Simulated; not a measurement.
**Band-structure calculation of ZrTiO$_{4}$ (part 1 of 2)**

ZrTiO$_{4}$ (C2/m, 12 atoms in the cell), computed with DFT, PBE with spin-orbit coupling, plane waves, PAW.

The structure was built on a prototype by a generator; it need not be a known phase. The geometry comes from this level: r2SCAN. Figures and captions count atoms from 1; the log counts them from 0 in places.

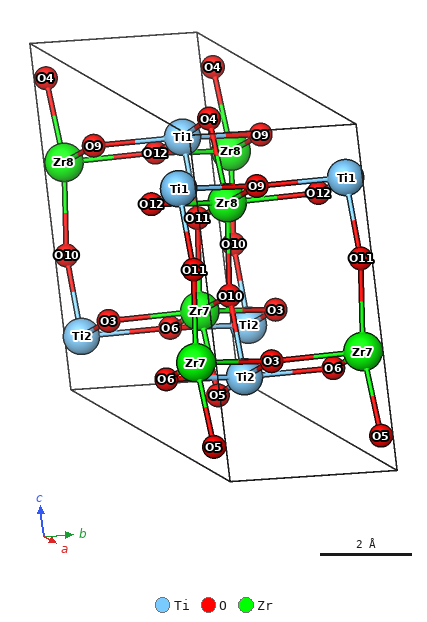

Figure 1. The structure (ball-and-stick view of the cell 2 times as large as that of the calculation, set on its symmetry axes, seen slightly off an axis; atoms are numbered from 1 in the order of the input). An atom can appear more than once, as a periodic image.

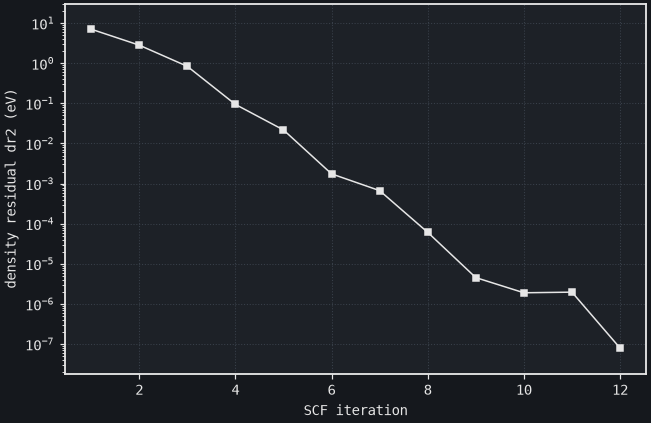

Figure 2. Convergence of the self-consistent field: density residual dr2 against the SCF iteration. The residual falls almost steadily, with no more than small rises.

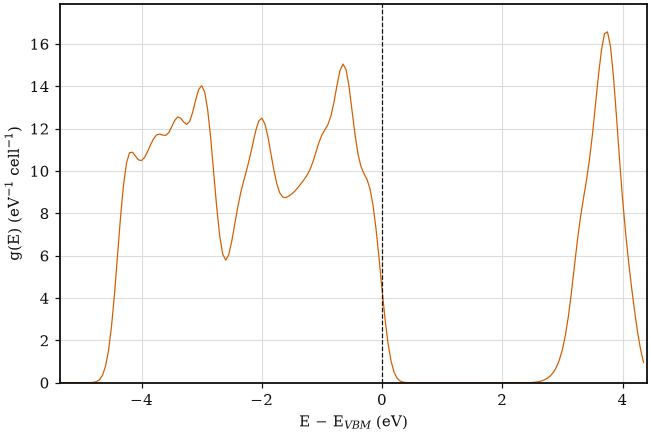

Figure 3. Density of states (the curve is built from the levels of the k mesh with Gaussians 0.3 eV wide, which also blur the band edges), with energies from the valence-band top. There is a gap of 2.75 eV on the k-point mesh. Small ripples come from the finite k-point mesh.

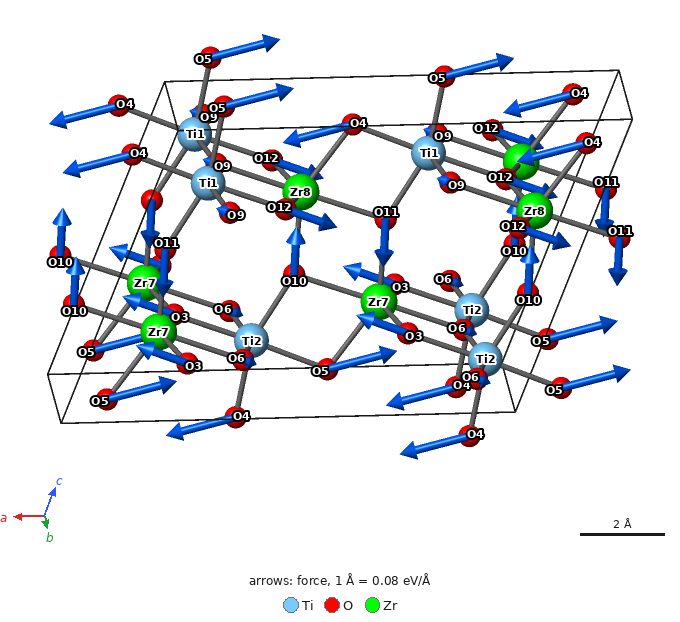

Figure 4. Forces on the atoms as blue arrows (ball-and-stick view of the cell 2 times as large as that of the calculation, set on its symmetry axes, seen at an oblique angle; bonded neighbours outside the cell are drawn too; atoms are numbered from 1 in the order of the input). The largest act on O4, O5 (0.14 eV/Å); O3, O12 (0.11 eV/Å); O10, O11 (0.10 eV/Å). The geometry is not a stationary point of this energy.

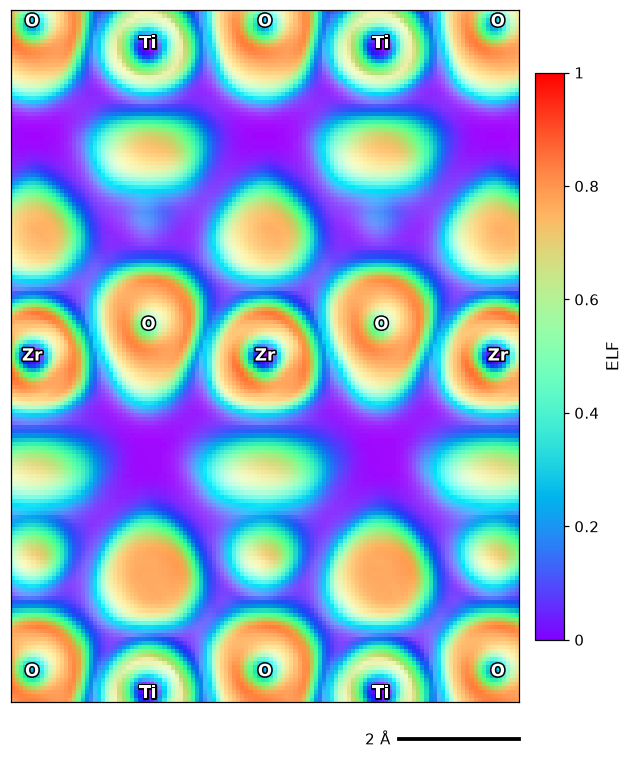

Figure 5. ELF on the (101̄) plane of the conventional cell. Atoms in the plane: Ti, O and Zr. Zr–O (2.03 Å): the ELF peaks at about 0.80 in the valence shell of O, 0.6 Å from its nucleus, and drops to about 0.25 between the two atoms. Ti–O (1.99 Å): the ELF is about 0.20 at the midpoint. The strong features right at Ti and Zr lie inside the PAW spheres (semicore, d or f shells) and say nothing about bonding. In a PAW calculation such maps are meaningful between the atoms, not at the nuclei.

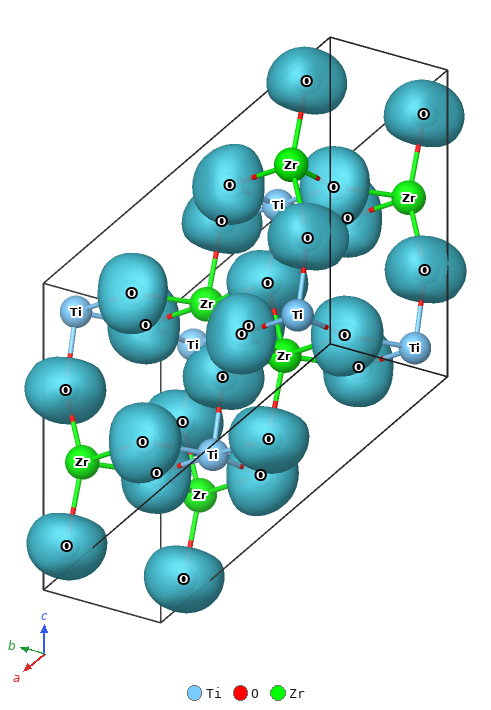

Figure 6. Isosurface of the electron localisation function at 0.65 (cyan), seen at an oblique angle. Core shells and regions of very low density are left out. Sticks mark near contacts. The outline is the cell set on symmetry axes. Profiles from the grid: Ti–O (1.92 Å): the ELF is about 0.25 at the midpoint. Zr–O (2.03 Å): the ELF peaks at about 0.80 in the valence shell of O, 0.6 Å from its nucleus, and drops to about 0.25 between the two atoms.

These pictures come from the run below.

**Input file**
```yaml
crystal:
  lattice:
    - [5.4458774607, -1.9473850624, 0.0418626683]
    - [5.4458774607, 1.9473850624, 0.0418626683]
    - [-2.8623383973, 0.0, 7.2421549334]
  atoms:
    - { symbol: Ti, position: [0.886468093, 0.886468093, 0.8156981162] }
    - { symbol: Ti, position: [0.113531907, 0.113531907, 0.1843018838] }
    - { symbol: O, position: [0.3089433263, 0.3089433263, 0.2807981085] }
    - { symbol: O, position: [0.0806110433, 0.0806110433, 0.9211099452] }
    - { symbol: O, position: [0.9193889567, 0.9193889567, 0.0788900548] }
    - { symbol: O, position: [0.6514917846, 0.6514917846, 0.2028583971] }
    - { symbol: Zr, position: [0.8644068822, 0.8644068822, 0.3074161286] }
    - { symbol: Zr, position: [0.1355931178, 0.1355931178, 0.6925838714] }
    - { symbol: O, position: [0.3485082154, 0.3485082154, 0.7971416029] }
    - { symbol: O, position: [0.0770835602, 0.0770835602, 0.4083314804] }
    - { symbol: O, position: [0.9229164398, 0.9229164398, 0.5916685196] }
    - { symbol: O, position: [0.6910566737, 0.6910566737, 0.7192018915] }
kpoints:
  mp_grid: { grid: [8, 8, 4] }
  band_path:
    path:
      - [0.0, 0.0, 0.0]
      - [-0.286737484, 0.286737484, 0.0]
      - [-0.713262516, -0.286737484, 0.0]
      - [-0.5, -0.5, 0.0]
      - [-0.5, -0.5, 0.5]
      - [-0.7317818881, -0.2682181119, 0.5]
      - [-0.2682181119, 0.2682181119, 0.5]
      - [0.0, 0.0, 0.5]
      - [-0.5, 0.0, 0.5]
      - [-0.03125, 0.416667, 0.229167]
      - [-0.3, -0.3, 0.0]
    npoints: 1
hamiltonian:
  xc: pbe
scf:
  occupations: { method: fixed }
  n_extra_bands: 14
magnetization:
  noncollinear: true
  spin_orbit: true
output:
  forces: true
  stress: true
  eigenvalues: true
  write_density: true
  write_potential: true
  elf: true
  volumetric_format: npy
```

**Log**
```
scf.n_extra_bands = 14 over 96 filled bands (N_el = 96.0): the run solves 110 bands
Engine: dft, x86_64-unknown-linux-gnu
Pseudopotentials: kind: paw_fr
Pseudopotential: Ti, paw_fr, valence charge 12, recommended cutoff 420 eV (normal), Ti.paw#standard-fr
Pseudopotential: O, paw_fr, valence charge 6, recommended cutoff 420 eV (normal), O.paw#standard-fr
Pseudopotential: Zr, paw_fr, valence charge 12, recommended cutoff 420 eV (normal), Zr.paw#standard-fr
Functional definition: PBE
  parameter kappa = 0.804
  parameter beta = 0.06672455060314922
  exchange = pbe_x(kappa = kappa, mu = beta*pi^2/3)
  correlation = pbe_c(beta = beta)
non-collinear run that drives no moment, with spin-orbit: no starting moment large enough to seed its density (crystal.atoms[].spin), no starting occupations that ask for one, no magnetisation constraint and no magnetic field, so the semilocal B_xc is pinned to zero
Crystal: 12 atoms, lattice volume = 154.076 Å³
Basis set: ecut = 420 eV, 3037 PW (Γ), exchange–correlation on 80×80×108 points (8 copies of the dense FFT grid, shifted against one another)
Bands: 110, of which v1, the nominal top of the filled ones, is band 96 counted from 1 (95 counted from 0)
Symmetry: 4 space group operations + 4 with time reversal
Magnetic group: BNS 12.59 (UNI 66), of the structure as read, at distance tolerance 5.4e-5 Å
k-points: 78 of 256
Projection manifold: j_resolved (fully-relativistic pseudo-atomic orbitals)
Non-local potential: Ti, projectors of the file, l = 0: 3, l = 1: 4, l = 2: 6, l = 3: 2
Non-local potential: O, projectors of the file, l = 0: 2, l = 1: 4, l = 2: 2
Non-local potential: Zr, projectors of the file, l = 0: 3, l = 1: 4, l = 2: 4, l = 3: 4
PAW form: soft (Blöchl's): semilocal exchange-correlation on the pseudo side does not see the compensation charge
PAW one-centre angular grid: Ti, 590 points (default); XC on 96 Gauss nodes
PAW one-centre angular grid: O, 110 points (default); XC on 64 Gauss nodes
PAW one-centre angular grid: Zr, 590 points (default); XC on 64 Gauss nodes
Initial density: superposition of atomic densities (chi_scale 0.1, normalization cell, long waves kept (reshape's long-wave potential 0.10 eV rms))
Initial wavefunctions: pseudopotential atomic-orbital guess
Functional: x = pbe(κ = 0.804, μ = 0.2195149727645171), c = pbe(β = 0.06672455060314922)
SCF iter   1: F=—  HF=-17928.552376 eV  |F-HF|=—  |Δ(HF+E_count)|=         —  Δρ=6.25e-2  dr2=7.08e0  dr2_m=0.00e0 (ungated)  ethr=3.10e-3  |M|=0.00e0 ∫|m|=0.00e0 μB  |m|>n=0.0e0 m-floor=0.0e0 τ_xc=0.0e0  β_m=0.30  ⟨swp⟩=3.0  Hψ=18919  notcnv=0  defer=568
preconditioner: auto → Resta (q_TF=auto, 2.521 Å⁻¹)  ε∞=6.8  [insulator: Δε(μ)=2.982 eV  Ē_g=9.946 eV  n_scr=46 (ndim 8)  ℏωp=23.9 eV  f_vac=0.000  ε∞_Penn≈6.8]
spin=Noncollinear: Resta preconditioning applied to the charge; magnetization (m_x, m_y, m_z) channels mix plain (no charge-response kernel on spin).
SCF iter   2: F=—  HF=-17927.655324 eV  |F-HF|=—  |Δ(HF+E_count)|=   8.97e-1  Δρ=3.97e-2  dr2=2.83e0  dr2_m=0.00e0 (ungated)  ethr=3.10e-3  |M|=0.00e0 ∫|m|=0.00e0 μB  |m|>n=0.0e0 m-floor=0.0e0 τ_xc=0.0e0  β_m=0.47  ⟨swp⟩=2.0  Hψ=7067  notcnv=0  defer=572
SCF iter   3: F=—  HF=-17927.239000 eV  |F-HF|=—  |Δ(HF+E_count)|=   4.16e-1  Δρ=1.98e-2  dr2=8.39e-1  dr2_m=0.00e0 (ungated)  ethr=2.95e-3  |M|=0.00e0 ∫|m|=0.00e0 μB  |m|>n=0.0e0 m-floor=0.0e0 τ_xc=0.0e0  β_m=0.57  ⟨swp⟩=3.0  Hψ=7175  notcnv=0  defer=670
SCF iter   4: F=—  HF=-17927.132087 eV  |F-HF|=—  |Δ(HF+E_count)|=   1.07e-1  Δρ=7.22e-3  dr2=9.43e-2  dr2_m=0.00e0 (ungated)  ethr=8.74e-4  |M|=0.00e0 ∫|m|=0.00e0 μB  |m|>n=0.0e0 m-floor=0.0e0 τ_xc=0.0e0  β_m=0.60  ⟨swp⟩=2.0  Hψ=7230  notcnv=0  defer=636
SCF iter   5: F=—  HF=-17927.144473 eV  |F-HF|=—  |Δ(HF+E_count)|=   1.24e-2  Δρ=3.76e-3  dr2=2.18e-2  dr2_m=0.00e0 (ungated)  ethr=9.82e-5  |M|=0.00e0 ∫|m|=0.00e0 μB  |m|>n=0.0e0 m-floor=0.0e0 τ_xc=0.0e0  β_m=0.72  ⟨swp⟩=2.0  Hψ=6056  notcnv=0  defer=780
SCF iter   6: F=—  HF=-17927.163482 eV  |F-HF|=—  |Δ(HF+E_count)|=   1.90e-2  Δρ=1.09e-3  dr2=1.75e-3  dr2_m=0.00e0 (ungated)  ethr=2.27e-5  |M|=0.00e0 ∫|m|=0.00e0 μB  |m|>n=0.0e0 m-floor=0.0e0 τ_xc=0.0e0  β_m=0.83  ⟨swp⟩=2.0  Hψ=6051  notcnv=0  defer=780
SCF iter   7: F=—  HF=-17927.166881 eV  |F-HF|=—  |Δ(HF+E_count)|=   3.40e-3  Δρ=7.10e-4  dr2=6.69e-4  dr2_m=0.00e0 (ungated)  ethr=1.82e-6  |M|=0.00e0 ∫|m|=0.00e0 μB  |m|>n=0.0e0 m-floor=0.0e0 τ_xc=0.0e0  β_m=0.77  ⟨swp⟩=2.0  Hψ=6641  notcnv=0  defer=780
SCF iter   8: F=—  HF=-17927.166197 eV  |F-HF|=—  |Δ(HF+E_count)|=   6.84e-4  Δρ=2.22e-4  dr2=6.10e-5  dr2_m=0.00e0 (ungated)  ethr=6.97e-7  |M|=0.00e0 ∫|m|=0.00e0 μB  |m|>n=0.0e0 m-floor=0.0e0 τ_xc=0.0e0  β_m=0.71  ⟨swp⟩=2.0  Hψ=6531  notcnv=0  defer=642
SCF iter   9: F=—  HF=-17927.166423 eV  |F-HF|=—  |Δ(HF+E_count)|=   2.26e-4  Δρ=6.15e-5  dr2=4.54e-6  dr2_m=0.00e0 (ungated)  ethr=6.35e-8  |M|=0.00e0 ∫|m|=0.00e0 μB  |m|>n=0.0e0 m-floor=0.0e0 τ_xc=0.0e0  β_m=0.86  ⟨swp⟩=2.0  Hψ=6578  notcnv=0  defer=564
SCF iter  10: F=—  HF=-17927.166436 eV  |F-HF|=—  |Δ(HF+E_count)|=   1.30e-5  Δρ=3.57e-5  dr2=1.90e-6  dr2_m=0.00e0 (ungated)  ethr=4.73e-9  |M|=0.00e0 ∫|m|=0.00e0 μB  |m|>n=0.0e0 m-floor=0.0e0 τ_xc=0.0e0  β_m=0.85  ⟨swp⟩=2.0  Hψ=6505  notcnv=0  defer=564
SCF iter  11: F=—  HF=-17927.166437 eV  |F-HF|=—  |Δ(HF+E_count)|=   1.31e-6  Δρ=3.55e-5  dr2=1.97e-6  dr2_m=0.00e0 (ungated)  ethr=1.98e-9  |M|=0.00e0 ∫|m|=0.00e0 μB  |m|>n=0.0e0 m-floor=0.0e0 τ_xc=0.0e0  β_m=0.67  ⟨swp⟩=2.0  Hψ=6505  notcnv=0  defer=562
SCF iter  12: F=-17927.166437 eV  HF=-17927.166437 eV  |F-HF|=3.37e-8  |Δ(HF+E_count)|=   1.67e-7  Δρ=6.28e-6  dr2=7.96e-8  dr2_m=0.00e0 (ungated)  ethr=1.04e-10  |M|=0.00e0 ∫|m|=0.00e0 μB  |m|>n=0.0e0 m-floor=0.0e0 τ_xc=0.0e0  ⟨swp⟩=17.7  Hψ=34297  notcnv=0
SCF 1 converged in 12 iterations: F = -17927.166437 eV  dr2 = 7.96e-8
  greatest PAW one-centre occupation: 0.999 electrons in one spin orbital (limit 2), on the Ti atom at site 1 (counted from 0), in its partial waves of l = 0
NSCF: frozen V_eff on 11 k-points
SCF converged after 12 iterations
Magnetization: |M| = 0.0000 μB,  M = (+0.0000, +0.0000, +0.0000) μB
Absolute magnetization: 0.0000 μB (∫|m|)
  site 0: m = (+0.0000, +0.0000, +0.0000) μB, |m| = 0.0000 μB  (R = 0.79 Å)
  site 1: m = (+0.0000, +0.0000, +0.0000) μB, |m| = 0.0000 μB  (R = 0.79 Å)
  site 2: m = (+0.0000, +0.0000, +0.0000) μB, |m| = 0.0000 μB  (R = 0.82 Å)
  site 3: m = (+0.0000, +0.0000, +0.0000) μB, |m| = 0.0000 μB  (R = 0.80 Å)
  site 4: m = (+0.0000, +0.0000, +0.0000) μB, |m| = 0.0000 μB  (R = 0.80 Å)
  site 5: m = (+0.0000, +0.0000, +0.0000) μB, |m| = 0.0000 μB  (R = 0.82 Å)
  site 6: m = (+0.0000, +0.0000, +0.0000) μB, |m| = 0.0000 μB  (R = 0.84 Å)
  site 7: m = (+0.0000, +0.0000, +0.0000) μB, |m| = 0.0000 μB  (R = 0.84 Å)
  site 8: m = (+0.0000, +0.0000, +0.0000) μB, |m| = 0.0000 μB  (R = 0.82 Å)
  site 9: m = (+0.0000, +0.0000, +0.0000) μB, |m| = 0.0000 μB  (R = 0.79 Å)
  site 10: m = (+0.0000, +0.0000, +0.0000) μB, |m| = 0.0000 μB  (R = 0.79 Å)
  site 11: m = (+0.0000, +0.0000, +0.0000) μB, |m| = 0.0000 μB  (R = 0.82 Å)
Free energy (F): -17927.166437 eV
Harris-Foulkes:  -17927.166437 eV  (|F-HF|=3.37e-8)
Internal energy: -17927.166437 eV  (E = F + TS)
E sigma→0 (E₀):  -17927.166437 eV
Fermi energy:    7.204726 eV
--- Per-component energies (eV) ---
  E_band       = -781.095971
  E_kinetic    = 2621.197287
  E_local      = -6968.723988  (includes V_loc(G=0)·N_el)
  E_nonlocal   = 539.345198
  E_hartree    = 2595.315850
  E_xc         = -1115.205853
  E_vxc        = -1387.433692  (∫ρ·V_xc dr)
  E_paw        = -9261.746368  (= ΣΔE_a)
  E_vpaw       = -776.133345  (= ΣTr[D̂ρ^β])
  E_aug_tail   = 0.020098  (compensation charges beyond the density's cutoff)
  E_ewald      = -6337.368664
  E_smearing   = -0.000000  (= −TS)
  E_closure    = 0.000000  (closes the sum)
  Σ components = -17927.166437   (vs F -17927.166437, Δ=0.00e0)
--- Forces (eV/Å), atoms counted from 1 ---
  atom   1  Ti    -0.01431235     0.00000000    -0.00804211
  atom   2  Ti     0.01431235    -0.00000000     0.00804211
  atom   3  O      0.09930517     0.00000000     0.03995166
  atom   4  O      0.13466552     0.00000000    -0.03233574
  atom   5  O     -0.13466552    -0.00000000     0.03233574
  atom   6  O     -0.02641138     0.00000000    -0.01000387
  atom   7  Zr     0.02361431    -0.00000000     0.01122668
  atom   8  Zr    -0.02361431     0.00000000    -0.01122668
  atom   9  O      0.02641138    -0.00000000     0.01000387
  atom  10  O     -0.00554844     0.00000000     0.09709171
  atom  11  O      0.00554844    -0.00000000    -0.09709171
  atom  12  O     -0.09930517    -0.00000000    -0.03995166
  max |Σ_I F_I| component: 1.39e-17 eV/Å
--- Stress (GPa, compression-positive) ---
        3.760071       0.000000       0.109882
        0.000000       3.447257       0.000000
        0.109882       0.000000       3.536034
  P = ⅓ Tr σ = 3.5811 GPa (35.811 kbar)
--- Band table (eV; the first three rows and the last of 78) ---
```

Time and hardware: the run behind this (12 atoms in its input) took 28 s of wall time on one NVIDIA H100 GPU, with 2 threads of AMD EPYC 7R13 (Zen 3). The host was shared with other jobs. The program was a development build.
